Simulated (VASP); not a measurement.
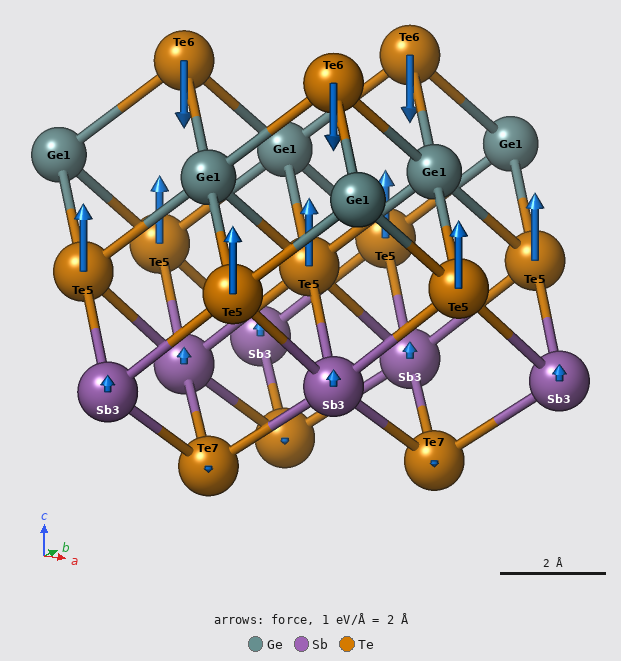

Starting geometry of crystalline GeSb2Te4 (a generated structure, set up in R-3m) with the computed forces as blue arrows. A ball-and-stick model of the atoms within 5.8 Å of the atom that moves most (axes of the conventional cell (3 times the calculation's cell)), seen slightly off an axis. Lengths and directions refer to the drawn axes.

The run lets cell and atoms move.

These are results of Kohn-Sham DFT of a periodic cell, PBE, VASP PAW PBE potentials, recommended (VASP 6.6.1), not measurements.

Input
```
ALGO = Fast
EDIFF = 1E-4
EDIFFG = -0.08
ENCUT = 520
GGA = PE
IBRION = 2
ISIF = 3
ISMEAR = 0
KPAR = 4
LASPH = True
LCHARG = False
LREAL = False
LWAVE = False
NELM = 60
NSW = 24
PREC = Normal
SIGMA = 0.15
```

Launched with:
```bash
cat potpaw_PBE.64/Ge_d/POTCAR potpaw_PBE.64/Sb/POTCAR potpaw_PBE.64/Te/POTCAR > POTCAR
mpirun -np 4 vasp_std > vasp.out
```

> What follows when this structure is relaxed?

It isn't relaxed: the largest force vector, on Te atoms, is 0.66 eV/Å. The atoms end up moving mostly along the starting forces (cosine between the two patterns 0.98). The largest moves relative to the cell, 0.16 Å, are those of Te5 and Te6. Te5 goes along +c. Largest moves by element: Te 0.16 Å, Sb 0.06 Å. Ge stays in place. The drawn cell changes as follows: a = b 4.378 → 4.322 Å (−1.3 %), c 42.830 → 41.584 Å (−2.9 %); the volume changes by −5.4 %. Among the contacts that change: Ge1–Te5 3.173 → 3.023 Å. Bond angles that change, for instance: Ge1–Te5–Ge1 87.2° → 91.2°, Te5–Ge1–Te5 87.2° → 91.2°, Te5–Ge1–Te6 92.8° → 88.8°. The space group stays R-3m (No. 166). After 13 geometry steps the energy has fallen by 30.1 meV per atom. The largest force component goes from 0.66 to 0.08 eV/Å. The pressure goes from −1.73 to −0.25 GPa.

Limits of the set-up: layers or molecules are held without a dispersion correction, so any spacing between them is unreliable.

Timing: the PBE cell relaxation behind this (7 atoms in its input) took 21 min on 4 MPI ranks of Intel Xeon 6975P-C (Granite Rapids). The host was shared, so the time is rough.
